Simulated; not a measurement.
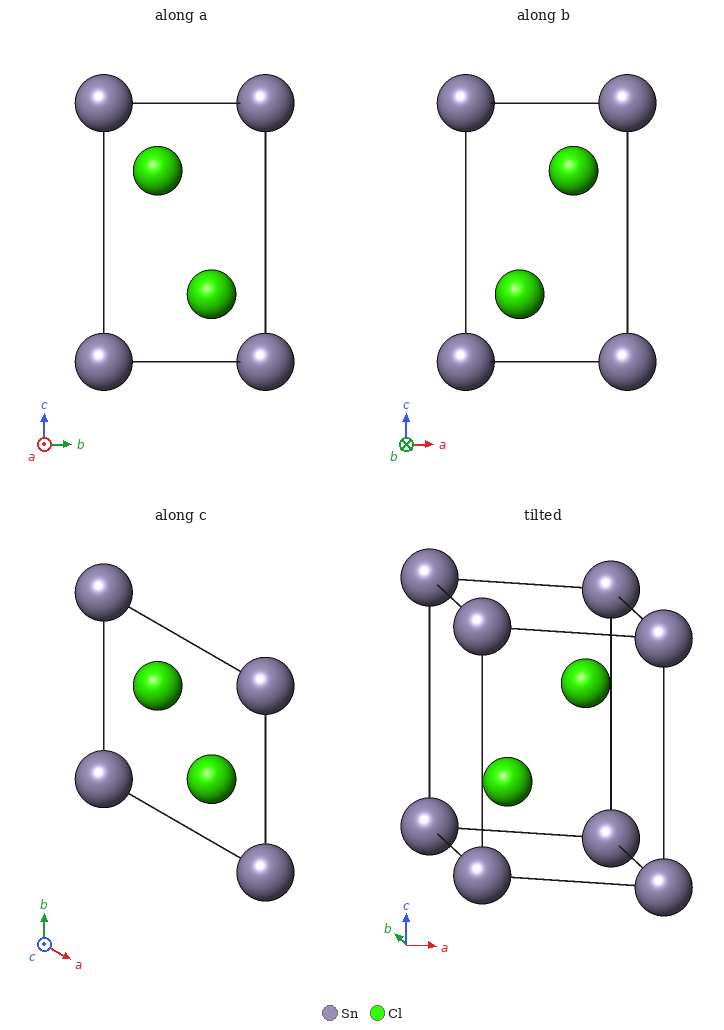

Crystal structure, spheres-only style, seen along the a axis, along the b axis, along the c axis and slightly off an axis. The outline marks the conventional unit cell.

Lattice parameters: a = 4.1880 Å, b = 4.1880 Å, c = 5.8039 Å, α = 90.000°, β = 90.000°, γ = 120.000°.

From the views, write a CIF in P1 with every atom of the cell, with free fractional coordinates to two decimals.

Answer.
```cif
data_structure
_symmetry_space_group_name_H-M 'P 1'
_symmetry_Int_Tables_number 1
_cell_length_a 4.1880
_cell_length_b 4.1880
_cell_length_c 5.8039
_cell_angle_alpha 90.000
_cell_angle_beta 90.000
_cell_angle_gamma 120.000
_cell_volume 88.16
loop_
_atom_site_label
_atom_site_type_symbol
_atom_site_fract_x
_atom_site_fract_y
_atom_site_fract_z
_atom_site_occupancy
Sn1 Sn 0.00 0.00 0.00 1
Cl1 Cl 0.3333 0.6667 0.26 1
Cl2 Cl 0.6667 0.3333 0.74 1
```

Provenance: a structure type filled with these elements by a generator (whether the compound takes this form wasn't checked). The cell was then strained or its atoms displaced on purpose. It was the input of a calculation with the program.

Timing: a run of the PBE single point behind this (3 atoms in its input) took 7.6 s of wall time on 2 threads (processor not recorded). Command: `dft run input.yaml --threads 2 --pin off --max-ram 2211MiB --backend cpu --events-out ev --progress --plain --runs-dir out`. The program was a development build.
